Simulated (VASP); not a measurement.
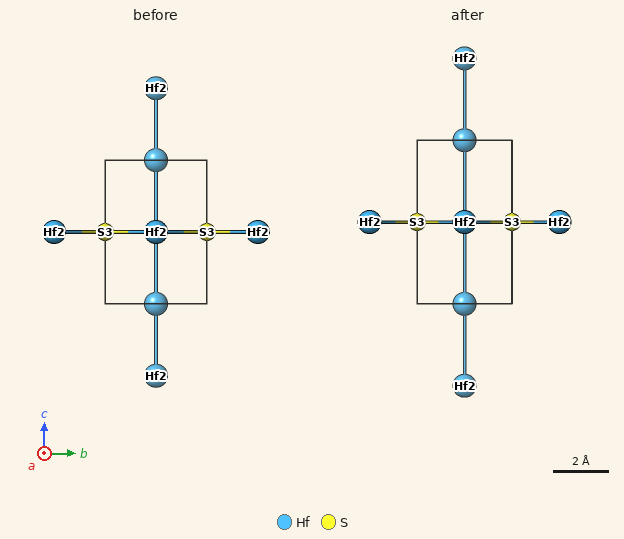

The structure of crystalline Hf2S (a generated structure, set up in P4/mmm) before (left) and after (right) a relaxation, at one scale.

The picture is a ball-and-stick view of the cell of the calculation, seen along the a axis.

The run lets cell and atoms move.

Computed with Kohn-Sham DFT of a periodic cell, PBE, VASP PAW PBE potentials, recommended (VASP 6.6.1).

Input
```
PREC     = Accurate       # precision mode
ENCUT    = 600            # plane-wave cutoff, eV
EDIFF    = 1E-6           # SCF threshold, eV
ISMEAR   = 0              # smearing method
SIGMA    = 0.05           # smearing width, eV
LREAL    = False          # projectors in reciprocal space
LASPH    = True           # aspherical terms in the spheres
NELM     = 100            # most SCF steps
ALGO     = Normal         # electronic algorithm
ISIF     = 3              # what is computed and relaxed
LWAVE    = False          # write WAVECAR
LCHARG   = False          # write CHGCAR
GGA      = PE             # functional
IBRION   = 2              # ionic algorithm
NSW      = 60             # ionic steps
EDIFFG   = -0.01          # ionic threshold
```

Command:
```bash
cat potpaw_PBE.64/Hf_pv/POTCAR potpaw_PBE.64/S/POTCAR > POTCAR
mpirun -np 1 vasp_std > vasp.out
```

What changed between the two?

Answer. Over 9 geometry steps the energy falls by 314 meV per atom. All forces vanish by symmetry, so only the cell relaxes. Pressure: −2.43 GPa at the start and −0.03 GPa at the end. No atom moves by more than 0.005 Å relative to the cell. The drawn cell changes as follows: a = b 3.725 → 3.472 Å (−6.8 %), c 5.257 → 5.985 Å (+13.9 %); the volume changes by −1.1 %. Among the contacts that change: Hf–Hf 2.629 → 2.993 Å, Hf–Hf 3.725 → 3.472 Å, Hf–S 2.634 → 2.455 Å. The space group stays P4/mmm (No. 123).

The PBE cell relaxation behind this (3 atoms in its input) took 3.1 min (wall time) on one MPI rank of Intel Xeon Platinum 8488C (Sapphire Rapids). The host was shared with other jobs.
